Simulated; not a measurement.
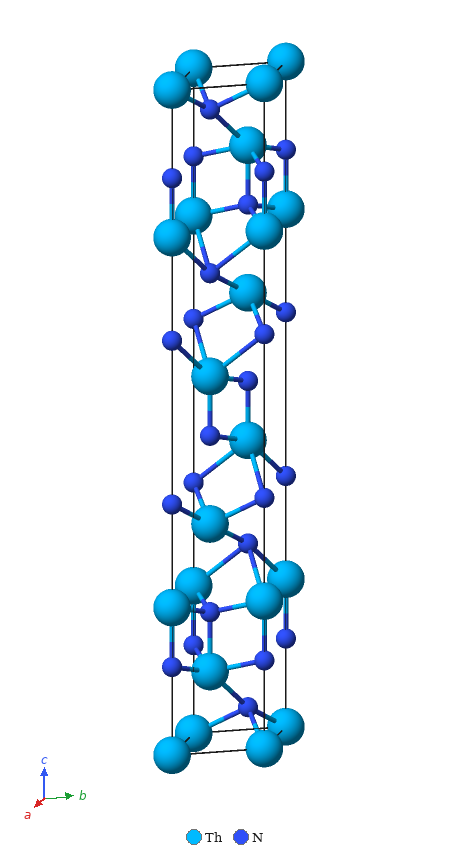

Drawn in the ball-and-stick manner and seen slightly off an axis. The wireframe shows the conventional unit cell.

The lattice constants are a = 3.879 Å, b = 3.879 Å, c = 27.481 Å, α = 90.00°, β = 90.00°, γ = 120.00°.

Pairs joined by sticks: N–Th up to 3.06 Å (cut-off distances).

The composition is Th$_{3}$N$_{4}$.

Question: Which Bravais lattice does it have?

Answer: Rhombohedral (trigonal R) lattice; the crystal system is trigonal.

Question: Is the bonded network molecular, chain-like, layered or three-dimensional?

Answer: The bonds build a three-dimensional framework.

It derives from a structure type known for this compound. Earlier steps of the study may have refined or changed the cell and positions. It was the input of a calculation with the program.

A run of the PBE single point behind this (7 atoms in its input) took 35 s of wall time on 4 threads of Arm Neoverse V2. The host was shared, and the program was a development build.
